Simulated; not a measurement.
System: PtS, space group F-43m (No. 216) (cell built by us, not taken from a database).

Structure:
```xyz
2
Lattice="0.0000 2.7081 2.7081 2.7081 0.0000 2.7081 2.7081 2.7081 0.0000" Properties=species:S:1:pos:R:3 pbc="T T T"
Pt    0.0000    0.0000    0.0000
S     1.3541    1.3541    1.3541
```

One of the inputs:
```
crystal:
  lattice:
    - [0.0, 2.7260726124, 2.7260726124]
    - [2.7260726124, 0.0, 2.7260726124]
    - [2.7260726124, 2.7260726124, 0.0]
  atoms:
    - { symbol: Pt, position: [0.0, 0.0, 0.0], spin: 0.05 }
    - { symbol: S, position: [0.25, 0.25, 0.25] }
basis:
  ecutwfc: 420
  ecutrho_ratio: 4
kpoints:
  mp_grid: { grid: [10, 10, 10] }
hamiltonian:
  xc: pbe
scf:
  occupations: { method: gaussian, width: 0.05 }
output:
  forces: true
  stress: true
  eigenvalues: true
  populations: true
magnetization:
  spin_polarized: true
```

Launched with:
```bash
dft run input.yaml --threads 2 --pin off --max-ram 2662MiB --backend cpu --events-out ev --progress --plain --runs-dir out
```

Computed with an electronic-structure code: plane-wave density functional theory, PAW datasets, Gaussian smearing 0.05 eV: equation of state, the given cell scaled in volume with shape and atoms relaxed at each volume (as far as symmetry leaves them free); third-order Birch-Murnaghan fit. Level: PBE, collinear spin. The state reached is without moments.

- PAW set: soft_2
- wave cutoff: 420 eV
- k mesh: 10×10×10
- symmetry use: detected

V(given) is 19.86 Å³/atom.

Describe the result: the energy above the given cell and pressure against V/V(given). The V/V(given) takes the values 0.945, 0.960, 0.980, 1.000, 1.020, 1.040, 1.070, 1.100.

A third-order Birch–Murnaghan fit gives V0 = 19.86 Å³/atom, B0 = 114 GPa and B′ = 4.9. The energy above the given cell is 23.68 meV/atom at V/V(given) 0.945 and 58.85 meV/atom at 1.100; the lowest computed point is at V/V(given) 1.000 (0.00 meV/atom). The pressure falls from 7.4 GPa at V/V(given) 0.945 to −8.6 GPa at 1.100, and changes sign near 1.000. The solid is metallic at every point.

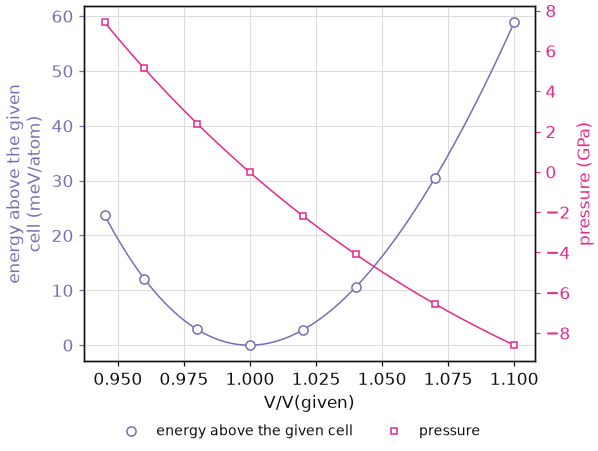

Caveats: in some of the runs the starting moments died away.

Cost: 8 of the runs behind this (inputs of 2 atoms) took 3.8 to 22 s of wall time each (median 4 s), on 2 threads of Arm Neoverse V2. The hosts were shared, and the program was a development build.
